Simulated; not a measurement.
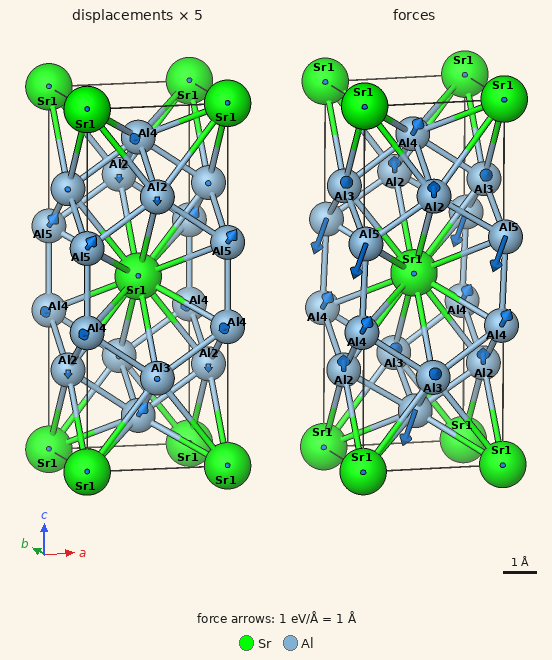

Left: solid SrAl$_{4}$ (built on the BaAl4 type), with blue arrows for the displacements applied to it (without the part that the change of the cell carries along). Right: the displaced structure with the computed forces. Besides, the cell is strained by +1.8 % along [0 2 1], +0.1 % roughly along [3 −2 1], −2.5 % along [3 3 −1] (volume −0.6 %). The picture is a ball-and-stick view of the conventional cell (2 times the calculation's cell), seen slightly off an axis. Lengths and directions refer to the drawn axes.

Method: DFT PBE, scalar-relativistic, plane waves, PAW. Set-up: plane-wave cutoff 420 eV; k-point mesh 10 × 10 × 10; occupations gaussian; smearing width 0.05 eV; no spin polarisation.

How do the forces relate to the distortion?

Atoms are displaced by up to 0.13 Å (root mean square over those that move 0.08 Å) relative to the cell: Al5 0.13 Å along [1 −2 1], Sr1 0.02 Å along [−1 −3 1]. No relaxation follows. Among the bonded contacts that change: Al–Al 2.691 → 2.510 to 2.830 Å, Al–Al 2.616 → 2.766 Å, Al–Sr 3.414 → 3.372 to 3.522 Å, Al–Sr 3.590 → 3.491 to 3.675 Å. The space group (tolerance 0.01 Å) goes from I4/mmm (No. 139) to P1 (No. 1). It costs 37.8 meV per atom. The pressure goes from 0.0 to 1.3 GPa. The principal stresses (compression positive) are 3.9 GPa roughly along [1 3 −1], 1.5 GPa roughly along [3 −1 0], −1.6 GPa along [0 2 1]. The largest force is 1.4 eV/Å, on Al5, along [−1 3 −2]. The forces mostly point back along the displacements (cosine −0.89). It is metallic before and after.

Wall times with 5 atoms in the input: PBE cell relaxation, 7.4 s; PBE single point, 10 s. They ran on 4 threads of Intel Xeon 6975P-C (Granite Rapids). Launch command: `dft run input.yaml --threads 4 --pin off --max-ram 7168MiB --backend cpu --events-out ev --progress --plain --runs-dir out`. Each time covers all that its run computed. The hosts were shared with other jobs. The program was a development build.
